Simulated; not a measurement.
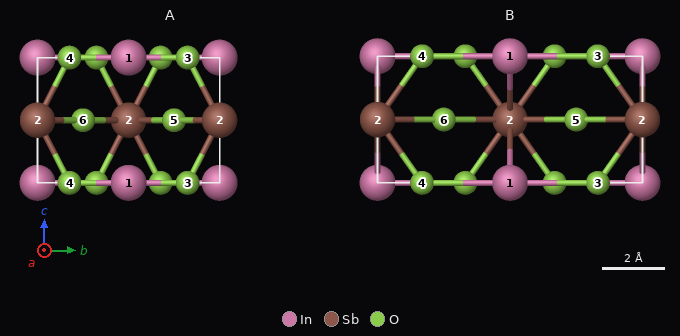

Two geometries of crystalline InSbO$_{4}$ (a generated structure, set up in Cmmm) (coarse preliminary run), drawn at one scale. One is the start of a relaxation, the other its converged end. Style: ball-and-stick. Shown: the conventional cell (2 times the calculation's cell), along the a axis. Lengths and directions refer to the drawn axes.

Level of theory: DFT PBE, scalar-relativistic, plane waves, PAW. (plane-wave cutoff 420 eV; k-point mesh 4 × 4 × 4; occupations gaussian; smearing width 0.1 eV; no spin polarisation; cell and atoms relaxed; force threshold 0.04 eV/Å; at most 70 steps)

Q: Which one is relaxed?

A: Structure A is the relaxed one. The energy falls by 6.959 eV per cell of the calculation in 14 accepted moves (17 points after the start). The largest force component goes from 0.91 to 0.0065 eV/Å. Pressure: −12.30 GPa at the start and 0.01 GPa at the end. At 3 points the geometry stayed and the basis and grid were re-selected for the new cell (energy shift of 94.9 meV per cell of the calculation at most each time). The largest moves relative to the cell, 0.045 Å, are those of O3 and O4. O4 goes along +b. In and Sb stay in place. The volume changes by −19.3 %, with a 5.156 → 6.117 Å (+18.6 %), b 8.677 → 5.963 Å (−31.3 %), c 4.145 → 4.101 Å (−1.1 %). Near-neighbour distances that change, for instance: In1–O3 2.877 → 1.933 Å, Sb2–O5 2.523 → 2.136 Å, In1–Sb2 3.308 → 3.682 Å, Sb2–O3 2.536 → 2.303 Å. Among the angles between lasting bonds that change: Sb2–O3–Sb2 109.6° → 125.8°. The space group stays Cmmm (No. 65).

Limits of the set-up: the k-point mesh may be coarse for a cell with partly filled bands.

The PBE cell relaxation behind this (6 atoms in its input) took 75 s on one thread of Arm Neoverse V1, with a peak memory of 0.4 GiB. Launch command: `dft run input.yaml --threads 1 --pin off --max-ram 2560MiB --backend cpu --events-out ev --progress --plain --runs-dir out`. The host was shared, and the program was a development build.
